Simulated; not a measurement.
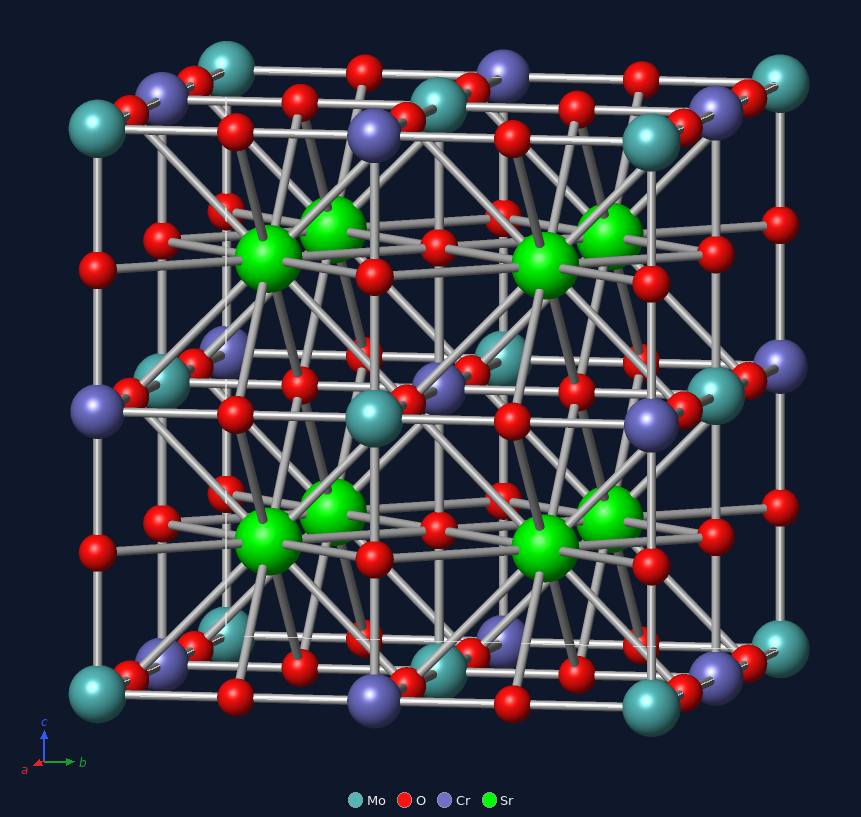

Shown here is a ball-and-stick view of the crystal, taken slightly off an axis. The lines enclose the conventional unit cell; boundary atoms appear with their images. Cell: a = 7.91 Å, b = 7.91 Å, c = 7.91 Å, α = 90.00°, β = 90.00°, γ = 90.00°.

About the cell: it is a generated cell, made by putting these elements into a known structure type (the compound may or may not exist in this form), and it is unrelaxed. It went into a calculation with the program.

> Describe the arrangement of the atoms.

The stoichiometry is Sr2CrMoO6. The atoms follow space group Fm-3m (No. 225); the Bravais lattice is face-centred cubic. It adopts the structure known as double perovskite (elpasolite, K₂NaAlF₆ type). Atoms per cell: 40 (8 Sr, 4 Cr, 4 Mo, 24 O). Around each Mo lie six O in an octahedral arrangement at about 2.0 Å. Each O atom is coordinated by four Sr, one Cr and one Mo in a distorted octahedral arrangement (about 2.8 Å to Sr, 2.0 Å to Cr, 2.0 Å to Mo). Cr bonds to six O in an octahedral arrangement at about 2.0 Å. About every Sr there are twelve O in a cuboctahedral arrangement at about 2.8 Å. The bonds build a three-dimensional framework.

Electronic-structure method: unnamed code, DFT, PAW plane waves, PBE+U. Parameters: 420 eV cutoff, k-points about 0.34 Å⁻¹ apart, Fermi-Dirac smearing of 0.1 eV, U_eff = 6.49 eV on Cr d, U_eff = 1.26 eV on Mo d, collinear spins.

> Which atoms carry magnetic moments in this run, and how do they order?

The state reached is ferrimagnetic. Sizes: Cr 2.4 μB and Mo 0.5 μB; net moment 4.0 μB in the run's cell of 20 atoms.

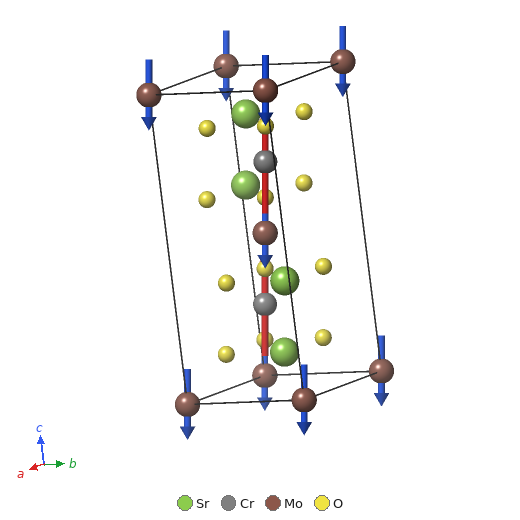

Site moments above 0.25 μB as arrows, small induced ones on non-metal atoms left out (red along the largest or up, blue against, purple across). The run's cell of 20 atoms is drawn in a reduced setting, so axes and origin can differ from the first picture.

> What is the band gap, if any?

No gap: in this calculation bands cross the Fermi level.

> What net charge does each kind of atom have (Bader)?

Sr +1.60 e; Cr +1.91 e; Mo +2.44 e; O -1.26 e.

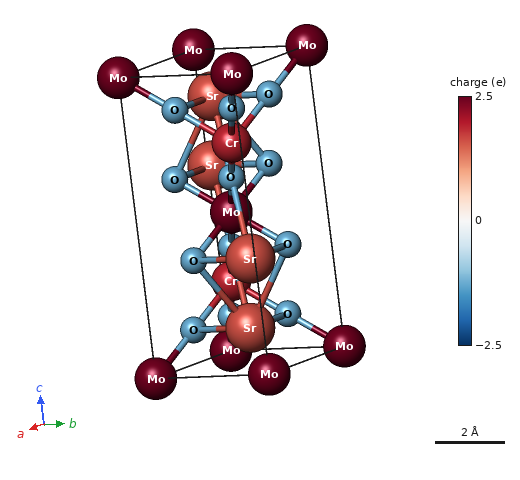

The atoms coloured by those charges. The run's cell of 20 atoms is drawn in a reduced setting, so axes and origin can differ from the first picture.

> Can this geometry be taken as optimised?

No. The largest force is 0.57 eV/Å, on O. The pressure is 0.4 GPa, so the cell would expand.

Cost: the run behind this (20 atoms in its input) took 83 s (wall time) on 4 threads (processor not recorded). The program was a development build.
